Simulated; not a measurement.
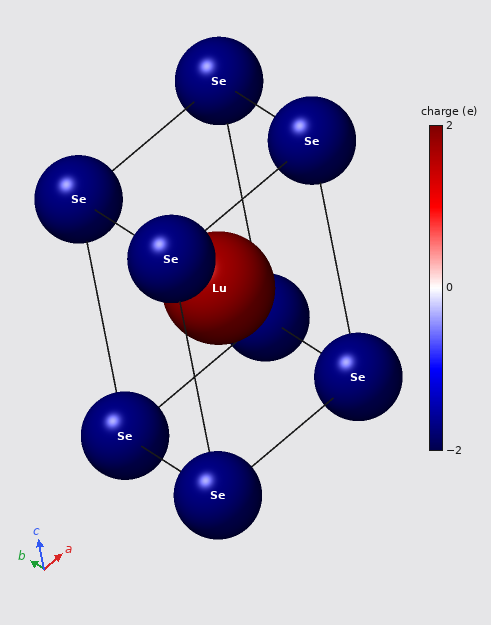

Spheres-only drawing of the structure, looking slightly off an axis. The simulation cell is outlined; an atom on or near a face, edge or corner is repeated at each equivalent position. The atoms of this LuSe cell are coloured by their Bader charge.

Method used: unnamed code, DFT r2SCAN, scalar-relativistic, plane waves, PAW. It ran with E_cut = 500 eV, Brillouin-zone sampling on a 10×10×10 mesh, Gaussian smearing of 0.05 eV, no spin polarisation.

**Summarise the charge transfer.**

Most positive: Lu; most negative: Se. Charges: about Lu +1.6 e; Se -1.6 e.

The structure was taken from a structure type known for this compound. Earlier steps of the study may have refined or changed the cell and positions. A calculation with the program used it as input.

Cost: the r2SCAN single point behind this (2 atoms in its input) took 16 s (wall time) on 2 threads of AMD EPYC 7R43 (Zen 3), with a peak memory of 0.56 GiB. The host was shared with other jobs. The program was a development build.
